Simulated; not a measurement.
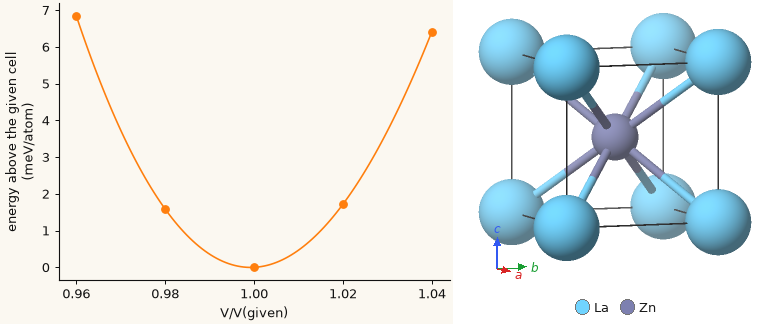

The plot gives the computed energy above the given cell against V/V(given) for LaZn, space group Pm-3m (No. 221) (cell built by us, not taken from a database). The conventional cell is drawn beside the plot.

Cell as given: a = 3.693 Å, b = 3.693 Å, c = 3.693 Å, α = 90.00°, β = 90.00°, γ = 90.00°; 2 atoms.

How it was computed, with an electronic-structure code: plane-wave density functional theory, PAW datasets, Gaussian smearing 0.05 eV: equation of state, the given cell scaled in volume with shape and atoms relaxed at each volume (as far as symmetry leaves them free); third-order Birch-Murnaghan fit. Level: PBEsol, no spin polarisation.

PAW set soft_2; wave cutoff 420 eV; k mesh 8×8×8; symmetry use detected.

V(given) is 25.19 Å³/atom.

This calculation gives: equilibrium volume 25.17 Å³/atom and bulk modulus 52.7 GPa.

Now Zn is replaced by Bi on all its sites, which gives LaBi in the same structure. What happens?

The equilibrium volume rises from 25.17 to 31.58 Å³/atom (+25 %) and the bulk modulus rises from 52.7 to 56.7 GPa (+7.6 %).

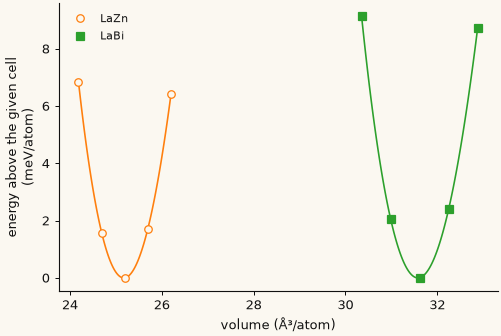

The two results together.

For LaBi, limits of the calculation: a displaced or strained cell of this compound lies below its relaxed cell.

V0 and the bulk modulus come from third-order Birch–Murnaghan fits.

Cost: 10 of the runs behind this (PBEsol single point; inputs of 2 atoms) needed 1.3 to 5.3 s of wall time each (median 1.3 s), on 4 threads (processor not recorded). The program was a development build.
